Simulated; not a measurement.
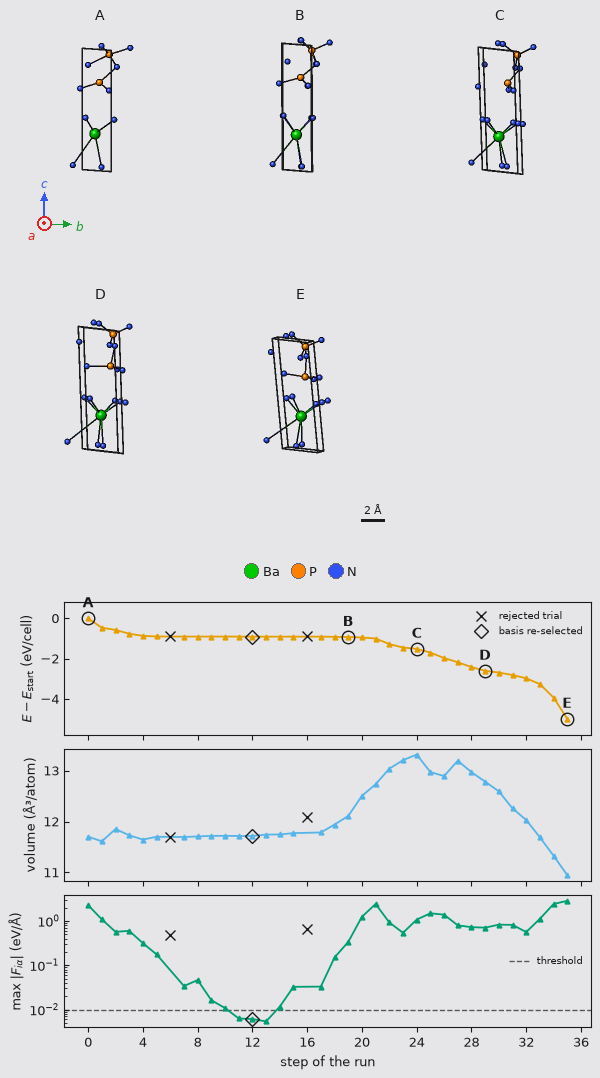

Frames of a relaxation of a crystal of BaP$_{2}$N$_{4}$ (built on the GeSb2Te4-160 type type), marked on the history of the run. Style: ball-and-stick. Shown: the cell of the calculation, reduced to other axes, along the a axis. Lengths and directions refer to the drawn axes.

Case: shaken.

Level of theory: DFT, PBEsol, plane waves, PAW. Settings: plane-wave cutoff 420 eV; k-point mesh 8 × 8 × 8; occupations fermi dirac; smearing width 0.05 eV; no spin polarisation; cell and atoms relaxed; force threshold 0.01 eV/Å; at most 120 steps.

**What happens along the run?**

The run was cut off at its time limit before the relaxation converged, so the last structure is only a point on the way. Over 32 accepted moves (35 points after the start) the energy falls by 4.985 eV per cell of the calculation. Largest force component: 2.3 eV/Å at the start, 2.8 eV/Å at the end. Pressure: 5.88 GPa at the start and 1.61 GPa at the end. The line search rejected the trial steps at points 6, 16 of the run, counted from 0. The SCF was repeated once at an unchanged geometry on a basis and grid sized afresh for the cell, which shifted the energy by 3.7 meV per cell of the calculation at most. The largest move relative to the cell is that of an N atom, 1.14 Å roughly along [1 −1 0]. Largest moves by element: N 1.14 Å, P 0.85 Å, Ba 0.67 Å. Cell: a 2.960 → 2.908 Å (−1.7 %), b 2.962 → 3.685 Å (+24.4 %), c 10.895 → 10.014 Å (−8.1 %), α 89.9° → 94.6°, β 82.9° → 77.6°, γ 60.1° → 49.9°. Volume −6.5 %. Near-neighbour distances that change, for instance: N–P 3.667 → 1.798 Å, N–P 2.487 → 4.179 Å, N–P 2.280 → 3.615 Å, N–P 1.797 → 3.102 Å. New near contacts form, among them: Ba–N (4.27 → 3.22 Å), N–P (3.67 → 1.80 Å). Near contacts open, among them: N–P (1.80 → 3.10 Å), N–P (2.09 → 3.13 Å). Among the angles between lasting bonds that change: N–P–N 155.2° → 84.9°, N–P–N 171.4° → 114.1°, N–P–N 109.0° → 147.1°. The space group stays P1 (No. 1). The run took 15 min on 4 threads of Arm Neoverse V1 (shared host), peak memory 0.77 GiB. Energy changes below include the shifts from bases selected anew. From step 0 to 19: an N atom moves most (0.50 Å), volume +3.5 %, energy −0.929 eV per cell of the calculation. From step 19 to 24: N atoms move most (0.48 Å), volume +10.0 %, energy −0.586 eV per cell of the calculation. From step 24 to 29: an N atom moves most (0.75 Å), volume −4.0 %, energy −1.089 eV per cell of the calculation. From step 29 to 35: an N atom moves most (0.86 Å), volume −14.4 %, energy −2.381 eV per cell of the calculation.
